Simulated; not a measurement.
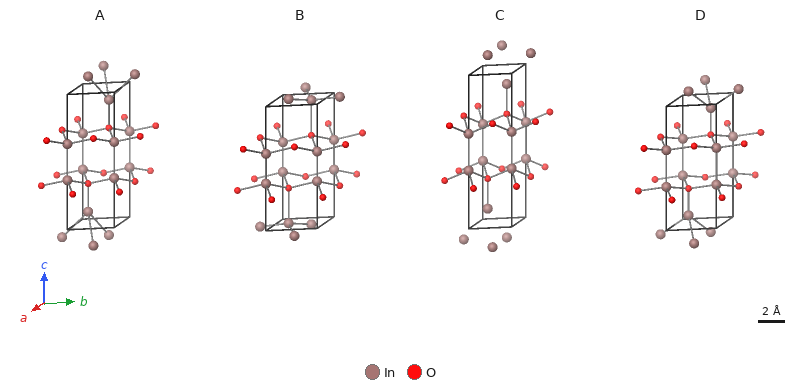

4 geometries from one relaxation of a crystal of In2O (a generated structure, set up in P-3m1) (coarse preliminary run), in shuffled order. A ball-and-stick model of the cell of the calculation, seen slightly off an axis.

Level of theory: DFT PBEsol, scalar-relativistic, plane waves, PAW. Settings: plane-wave cutoff 420 eV; k-point mesh 6 × 6 × 2; occupations gaussian; smearing width 0.1 eV; no spin polarisation; cell and atoms relaxed; force threshold 0.05 eV/Å; at most 80 steps.

> Order the frames from highest to lowest energy.

B, D, A, C. They are steps 0, 4, 6, 15, at +1002 meV per atom, +246 meV per atom, +122 meV per atom relative to the last. Over 13 accepted moves (15 points after the start) the energy falls by 1002 meV per atom. Largest force component: 5.7 eV/Å at the start, 0.038 eV/Å at the end. Pressure: 6.85 GPa at the start and 0.01 GPa at the end. At 2 points the geometry stayed and the basis and grid were re-selected for the new cell (energy shift of 18.1 meV per atom at most each time). The largest moves relative to the cell, 1.02 Å, are those of In atoms. By element the largest moves are In 1.02 Å, O 0.05 Å. Cell: a = b 4.021 → 3.381 Å (−15.9 %), c 9.849 → 12.179 Å (+23.7 %). Volume −12.5 %. Among the contacts that change: In–In 2.365 → 3.245 Å, In–In 2.364 → 2.923 Å, In–O 2.787 → 2.384 Å, In–O 2.433 → 2.170 Å. Bond angles that change, for instance: O–In–O 111.4° → 102.4°, In–O–In 111.4° → 102.4°, In–In–O 107.4° → 115.9°. The space group stays P-3m1 (No. 164). Cost: 37 s on 2 threads of Arm Neoverse V2, with other jobs on the host, peak memory 0.43 GiB.

Limits of the set-up: layers or molecules are held without a dispersion correction, so any spacing between them is unreliable.
